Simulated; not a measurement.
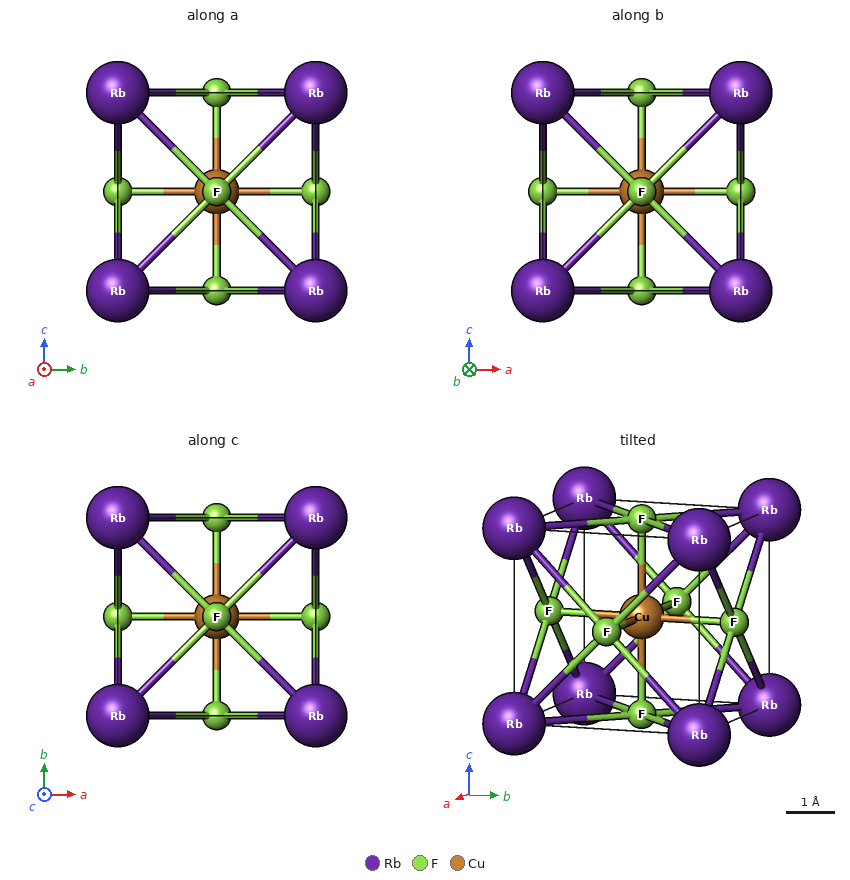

Structure drawing (ball-and-stick), viewed along the a axis, along the b axis, along the c axis and slightly off an axis. The parallelepiped is the conventional unit cell.

Lattice parameters: a = 4.181 Å, b = 4.181 Å, c = 4.181 Å, α = 90.00°, β = 90.00°, γ = 90.00°. Put a along x and b in the xy plane.

**Record the structure as a POSCAR file.**

```
Rb F Cu
1.0
     4.181    0.000    0.000
     0.000    4.181    0.000
     0.000    0.000    4.181
Rb F Cu
1 3 1
Direct
  0.0000 0.0000 0.0000
  0.5000 0.5000 0.0000
  0.0000 0.5000 0.5000
  0.5000 0.0000 0.5000
  0.5000 0.5000 0.5000
```

Provenance: a generated cell, made by putting these elements into a known structure type (the compound may or may not exist in this form); not relaxed. It was run through an electronic-structure code as a DFT input.

The run behind this (10 atoms in its input) took 81 s of wall time on 2 threads of Arm Neoverse V1, with a peak memory of 1.1 GiB. The host was shared, so the time is rough. The program was a development build.
